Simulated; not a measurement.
System: ZnSe, space group P6_3mc (No. 186) (cell built by us, not taken from a database).

Input file:
```
crystal:
  lattice:
    - [3.9774669781, 0.0, 0.0]
    - [-1.988733489, 3.4445874457, 0.0]
    - [0.0, 0.0, 6.5309508399]
  atoms:
    - { symbol: Zn, position: [0.3333333333, 0.6666666667, 0.0005085357] }
    - { symbol: Zn, position: [0.6666666667, 0.3333333333, 0.5005085357] }
    - { symbol: Se, position: [0.3333333333, 0.6666666667, 0.3744914643] }
    - { symbol: Se, position: [0.6666666667, 0.3333333333, 0.8744914643] }
kpoints:
  mp_grid: { grid: [6, 6, 4] }
hamiltonian:
  xc: pbesol
scf:
  occupations: { method: fixed }
phonons:
  method: dfpt
  dielectric: true
  qpoints: [[0, 0, 0]]
  rigid_motions: translations
```

How it was computed, with an electronic-structure code: perturbation theory at the zone centre of a relaxed insulator, optical modes (intensities summed over a level), dielectric tensors and Born charges, a negative frequency is imaginary, spin-unpolarised plane waves. Level: PBEsol.

- periodic directions: 3
- potentials: PAW
- wave cutoff: 420 eV
- k mesh: 6×6×4

Describe the result: the infrared spectrum of the zone-centre phonons.

The strongest infrared line is at 210.3 cm⁻¹, followed by 207.8 (57 % of it).

```csv
frequency (cm⁻¹),degeneracy,infrared ((debye/Å)²/amu)
51.3,2,0
169.9,1,0
206.3,2,0
207.8,1,5.5
210.3,2,9.69
213.8,1,0
```

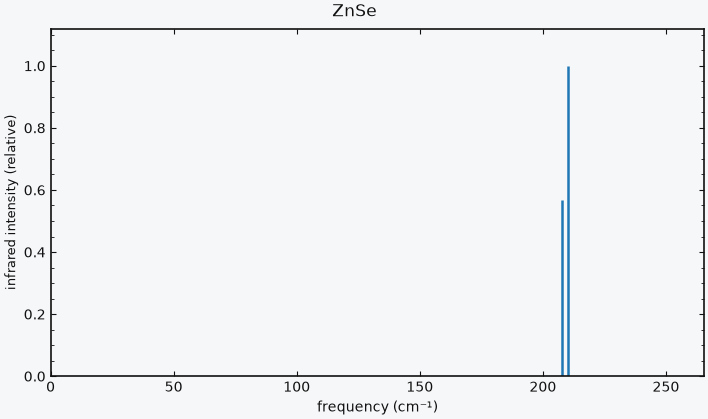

The spectrum is scaled to its strongest line. These are zero-field (TO) frequencies; inactive modes don't show.

Caveats: response not fully shown to be converged on the k mesh.

Run time: a run of the PBEsol phonon calculation behind this took 4.1 min on 2 threads (processor not recorded). The program was a development build.
